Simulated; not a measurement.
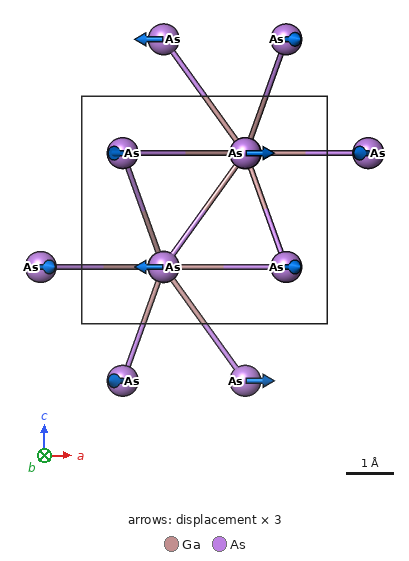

A relaxation of crystalline GaAs₃ (built on the Ni3Sn (D0_19)_194 type). The starting structure is drawn; blue arrows show the displacements (the part carried along by the change of the cell is left out), magnified 3 times.

A ball-and-stick model of the cell of the calculation, seen along the b axis.

Case: Ni3Sn (D0_19) type (P6_3/mmc, No. 194).

Theory: DFT PBE, scalar-relativistic, plane waves, PAW.

The input:
```yaml
crystal:
  lattice:
    - [6.1569869315, 0.0, 0.0]
    - [-3.0784934657, 5.3321070934, 0.0]
    - [0.0, 0.0, 4.9419319883]
  atoms:
    - { symbol: Ga, position: [0.3333333333, 0.6666666667, 0.25] }
    - { symbol: Ga, position: [0.6666666667, 0.3333333333, 0.75] }
    - { symbol: As, position: [0.833, 0.666, 0.25] }
    - { symbol: As, position: [0.167, 0.833, 0.75] }
    - { symbol: As, position: [0.334, 0.167, 0.25] }
    - { symbol: As, position: [0.167, 0.334, 0.75] }
    - { symbol: As, position: [0.833, 0.167, 0.25] }
    - { symbol: As, position: [0.666, 0.833, 0.75] }
basis:
  ecutwfc: 420
kpoints:
  mp_grid: { grid: [6, 6, 8] }
hamiltonian:
  xc: pbe
scf:
  occupations: { method: gaussian, width: 0.1 }
output:
  forces: true
  stress: true
  eigenvalues: true
relax:
  adjacent_minimum: "off"
  f_tol: 0.01
  max_steps: 80
  cell: { stress_tol: 0.05 }
```

Launched with:
```bash
dft run input.yaml --threads 1 --pin off --max-ram 2560MiB --backend cpu --events-out ev --progress --plain --runs-dir out
```

What did the optimiser do to the structure, and how much energy did it gain?

After 10 accepted moves (12 points after the start) the energy has fallen by 0.327 eV per cell of the calculation. Largest force component: 0.12 eV/Å at the start, 0.0038 eV/Å at the end. The pressure goes from −3.06 to −0.02 GPa. The line search rejected the trial step at point 6 of the run, counted from 0. The SCF was repeated once at an unchanged geometry on a basis and grid sized afresh for the cell, which shifted the energy by 0.7 meV per cell of the calculation at most. The largest moves relative to the cell, 0.22 Å, are those of As3, As4, As5, As6, As7 and As8. As8 goes along [2 1 0]. Ga stays in place. The drawn cell changes as follows: a = b 6.157 → 6.137 Å (−0.3 %), c 4.942 → 5.091 Å (+3.0 %); the volume changes by +2.3 %. Among the contacts that change: As3–As5 3.085 → 2.694 Å, As3–As5 (another image) 3.072 → 3.442 Å, Ga1–As4 3.042 → 3.230 Å. The space group stays P6_3/mmc (No. 194).

Time and hardware: the PBE cell relaxation behind this (8 atoms in its input) took 4.5 min of wall time on one thread of Arm Neoverse V2, with a peak memory of 0.62 GiB. The host was shared, and the program was a development build.
